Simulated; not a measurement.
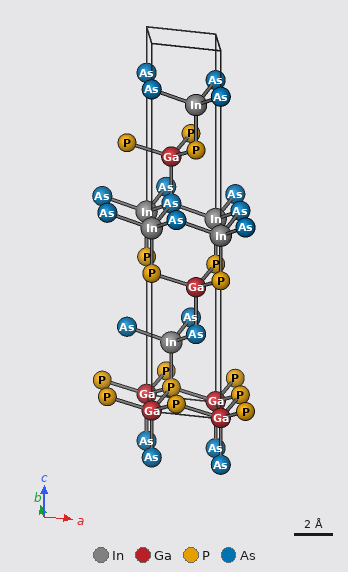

Crystalline InGaAsP (a generated structure, set up in R3m) (coarse preliminary run), before the relaxation. The picture is a ball-and-stick view of the conventional cell (3 times the calculation's cell), seen from a free direction. Lengths and directions refer to the drawn axes.

The calculation used DFT PBEsol, scalar-relativistic, plane waves, PAW.

Input
```yaml
crystal:
  lattice:
    - [2.0292762768, 1.1716032047, 6.6268082153]
    - [-2.0292762768, 1.1716032047, 6.6268082153]
    - [0.0, -2.3432064093, 6.6268082153]
  atoms:
    - { symbol: In, position: [0.49750896, 0.49750896, 0.49750896] }
    - { symbol: Ga, position: [0.0024443, 0.0024443, 0.0024443] }
    - { symbol: P, position: [0.37498022, 0.37498022, 0.37498022] }
    - { symbol: As, position: [0.87506653, 0.87506653, 0.87506653] }
basis:
  ecutwfc: 420
kpoints:
  mp_grid: { grid: [6, 6, 6] }
hamiltonian:
  xc: pbesol
scf:
  occupations: { method: gaussian, width: 0.1 }
output:
  forces: true
  stress: true
  eigenvalues: true
relax:
  adjacent_minimum: "off"
  f_tol: 0.05
  max_steps: 80
  cell: { stress_tol: 0.5 }
```

Run as
```bash
dft run input.yaml --threads 2 --pin off --max-ram 6144MiB --backend cpu --events-out ev --progress --plain --runs-dir out
```

Q: What does the optimiser find from here?

A: Over 2 accepted moves (3 points after the start) the energy falls by 39.2 meV per atom. The largest force component goes from 1.4 to 0.027 eV/Å. Pressure: 2.26 GPa at the start and −0.16 GPa at the end. At 1 point the geometry stayed and the basis and grid were re-selected for the new cell (energy shift of 0.1 meV per atom at most each time). As4 moves most relative to the cell: 0.11 Å along +c. By element the largest moves are As 0.11 Å, P 0.10 Å, In 0.01 Å. Ga stays in place. The drawn cell changes as follows: a = b 4.059 → 4.078 Å (+0.5 %), c 19.880 → 20.088 Å (+1.0 %); the volume changes by +2.0 %. Near-neighbour distances that change, for instance: In1–P3 2.436 → 2.545 Å, Ga2–As4 2.532 → 2.444 Å, In1–As4 2.503 → 2.565 Å, Ga2–P3 2.469 → 2.453 Å. Among the angles between lasting bonds that change: In1–As4–In1 108.4° → 105.3°, As4–In1–As4 108.4° → 105.3°, P3–In1–As4 110.6° → 113.4°. The space group stays R3m (No. 160). Cost: 21 s on 2 threads of Intel(R) Xeon(R) Platinum 8259CL CPU @ 2.50GHz (Skylake/Cascade Lake), with other jobs on the host, peak memory 0.47 GiB.

The structure at the end:

```xyz
4
Lattice="2.0388 1.1771 6.6959 -2.0388 1.1771 6.6959 0.0000 -2.3543 6.6959" Properties=species:S:1:pos:R:3 pbc="T T T"
In    0.0000    0.0000    9.9788
Ga    0.0000    0.0000    0.0484
P     0.0000    0.0000    7.4338
As    0.0000    0.0000   17.6924
```

The end point in the same view:

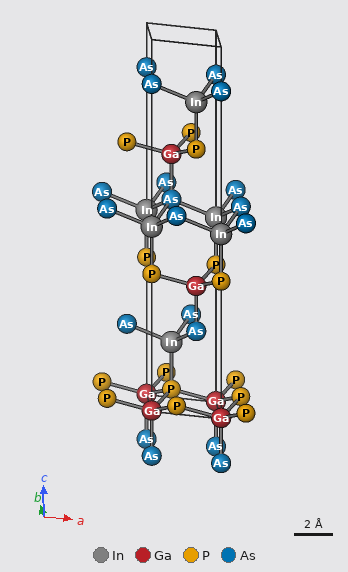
